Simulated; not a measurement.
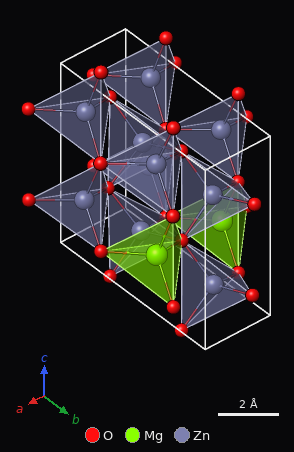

This is the input geometry for a relaxation of a crystal of MgZn7O8 (a generated structure, set up in P1) (coarse preliminary run). Style: polyhedral. Shown: the cell of the calculation, slightly off an axis.

Case: elements placed on the wurtzite lattice at random.

Level of theory: DFT r2SCAN, scalar-relativistic, plane waves, PAW.

Input
```yaml
crystal:
  lattice:
    - [0.0, 0.0, -5.03629448]
    - [3.10882374, 5.38464066, 0.0]
    - [3.10882376, -5.38464066, 0.0]
  atoms:
    - { symbol: O, position: [0.6274143331, 0.160072901, 0.3274252248] }
    - { symbol: O, position: [0.6174444923, 0.1708121423, 0.8397413061] }
    - { symbol: O, position: [0.6227315522, 0.6690391092, 0.338501769] }
    - { symbol: O, position: [0.6198873687, 0.6660329321, 0.8350707935] }
    - { symbol: O, position: [0.1245143621, 0.3332622572, 0.6634043175] }
    - { symbol: O, position: [0.1187734578, 0.3331392261, 0.1712357814] }
    - { symbol: O, position: [0.1188051672, 0.8307279832, 0.6652464485] }
    - { symbol: O, position: [0.1251234727, 0.8368967874, 0.1628683159] }
    - { symbol: Mg, position: [0.0015631569, 0.6669830897, 0.3291796162] }
    - { symbol: Zn, position: [0.0026439761, 0.1647579129, 0.3367324269] }
    - { symbol: Zn, position: [0.9922260919, 0.1699568358, 0.828162534] }
    - { symbol: Zn, position: [0.0005699398, 0.6614178191, 0.8330515038] }
    - { symbol: Zn, position: [0.4983672748, 0.3411132758, 0.6657690255] }
    - { symbol: Zn, position: [0.5014999447, 0.3317335987, 0.168017175] }
    - { symbol: Zn, position: [0.5017844236, 0.8269424251, 0.6646982557] }
    - { symbol: Zn, position: [0.4987916589, 0.8328773524, 0.1671356721] }
  symmetry: { detect: false }
basis:
  ecutwfc: 500
kpoints:
  mp_grid: { grid: [2, 2, 2], shift: [0.5, 0.5, 0.5] }
hamiltonian:
  xc: r2scan
scf:
  occupations: { method: gaussian, width: 0.1 }
  lower_state_search: "off"
output:
  forces: true
  stress: true
  eigenvalues: true
relax:
  adjacent_minimum: "off"
  f_tol: 0.04
  max_steps: 50
  cell: { stress_tol: 0.3 }
```

Command:
```bash
dft run input.yaml --threads 4 --pin off --max-ram 9216MiB --backend cpu --events-out ev --progress --plain --runs-dir out
```

### What does the optimiser find from here?

The largest move relative to the cell is that of Zn11, 0.075 Å along [2 −1 1]. By element the largest moves are Zn 0.075 Å, O 0.058 Å, Mg 0.031 Å. The drawn cell changes as follows: a 5.036 → 5.205 Å (+3.3 %), b 6.218 → 6.465 Å (+4.0 %), c 6.218 → 6.468 Å (+4.0 %), α 120.0° → 119.8°; the volume changes by +12.0 %. Near-neighbour distances that change, for instance: O4–Zn13 1.854 → 1.967 Å, O5–Zn10 1.863 → 1.976 Å, O2–Zn14 1.862 → 1.969 Å, O5–Zn12 1.874 → 1.975 Å. Among the angles between lasting bonds that change: O6–Zn11–O7 107.4° → 111.8°, O2–Zn11–O5 112.4° → 108.1°, Zn13–O1–Zn14 106.4° → 110.3°. The space group, which depends on the tolerance, stays P1 (No. 1). The energy falls by 88.6 meV per atom in 2 accepted moves (3 points after the start). Largest force component: 0.88 eV/Å at the start, 0.032 eV/Å at the end. Pressure: 21.76 GPa at the start and 0.08 GPa at the end. The SCF was repeated once at an unchanged geometry on a basis and grid sized afresh for the cell, which shifted the energy by 1.0 meV per atom at most. The run took 17 s on 4 threads of Intel(R) Xeon(R) 6975P-C (Granite Rapids), on a shared host, peak memory 1 GiB.

The structure at the end:

```
O Mg Zn
1.0
    -0.00095    0.00244   -5.20470
     3.24064    5.59401   -0.00202
     3.24391   -5.59590    0.00319
O Mg Zn
8 1 7
Cartesian
  1.6213 -0.9354 -3.2326
  3.2411 -3.7313 -3.2315
  3.2390 1.8616 -3.2351
  4.8638 -0.9355 -3.2318
  3.2411 -1.8626 -0.6264
  1.6273 0.9392 -0.6243
  4.8524 0.9384 -0.6237
  3.2396 3.7193 -0.6248
  3.2388 1.8605 -0.0010
  1.6124 -0.9296 -0.0101
  3.2411 -3.7388 -0.0079
  4.8705 -0.9306 -0.0110
  3.2447 -1.8614 -2.6056
  1.6124 0.9336 -2.6011
  4.8587 0.9341 -2.6015
  3.2416 3.7330 -2.6008
```

The end point in the same view:

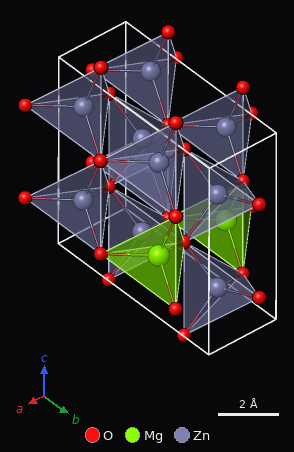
